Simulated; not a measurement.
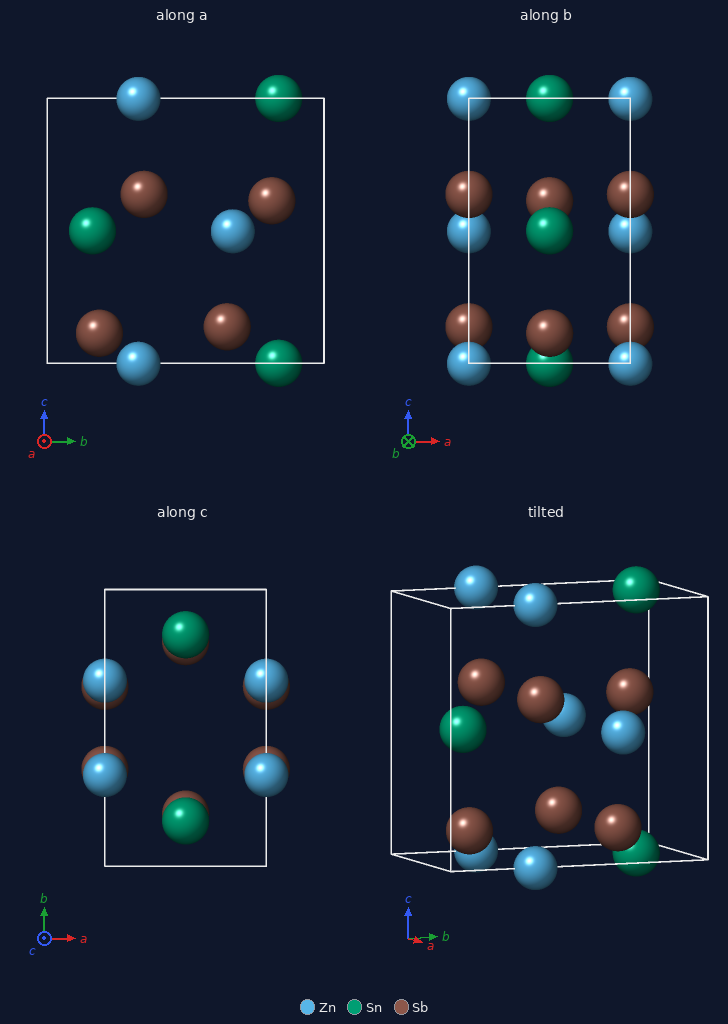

View along the a axis, along the b axis, along the c axis and slightly off an axis, drawn as a spheres-only model. The conventional unit cell is outlined; an atom on or near a face, edge or corner is repeated at each equivalent position.

Lattice parameters: a = 4.453 Å, b = 7.631 Å, c = 7.306 Å, α = 90.00°, β = 90.00°, γ = 90.00°.

> Record the structure as a table of Wyckoff sites, with free fractional coordinates to two decimals.

Space group Pmc2_1 (No. 26).
```tsv
atom	site	x	y	z
Zn	2a	0.00	0.33	0.00
Sn	2b	0.50	0.84	0.00
Sb	2a	0.00	0.35	0.64
Sb	2b	0.50	0.81	0.61
```

The model was built from a structure type filled with these elements by a generator (whether the compound takes this form wasn't checked). The structure drawn was relaxed with DFT, r2SCAN+rVV10, plane waves, PAW.

The r2SCAN+rVV10 relaxation behind this (8 atoms in its input) needed 5.4 min (wall time) on 4 threads of Intel Xeon at 2.5 GHz (Skylake/Cascade Lake), with a peak memory of 1.6 GiB. The host was shared, so the time is rough. The program was a development build.
